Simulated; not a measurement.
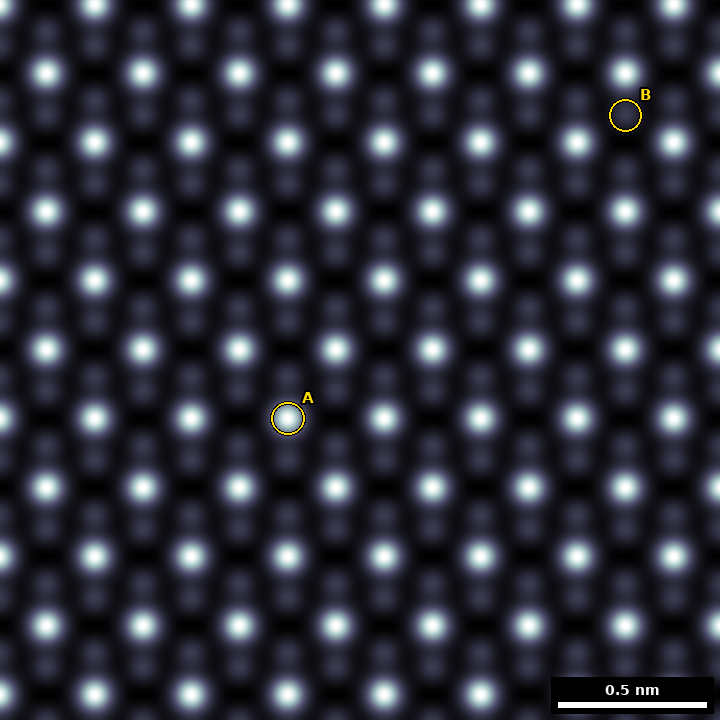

Integrated-DPC-like image of WO$_{2}$ (P4_2/mnm, No. 136) along [100]. Simulated as the projected potential of neutral atoms (B = 0.3 Å²) blurred by a 0.63 Å probe, the thin-sample limit of integrated differential phase contrast. The display is stretched by a gamma of 0.8; percentages refer to the linear signal. Structure: the geometry relaxed with DFT, PAW plane waves, pbe+U; the starting structure was generated, so it need not be a known form of this composition.

```xyz
6
Lattice="4.6692 0.0000 0.0000 0.0000 4.6692 0.0000 0.0000 0.0000 3.2621" Properties=species:S:1:pos:R:3 pbc="T T T"
W     0.0000    0.0000    0.0000
W     2.3346    2.3346    1.6310
O     1.4288    1.4288    0.0000
O     3.2404    3.2404    0.0000
O     3.7634    0.9058    1.6310
O     0.9058    3.7634    1.6310
```

**What lies under each ring?**

A: W (1 W per 4.67 Å along the beam; the brightest kind). B: O (1 O per 4.67 Å along the beam; about 20 % of the brightest peak). Brightness is counted from the darkest point of the image.

Time and hardware: the run behind this (6 atoms in its input) needed 73 s of wall time on 2 threads of AMD EPYC 7R43 (Zen 3), with a peak memory of 0.51 GiB. The host was shared, so the time is rough. The program was a development build.
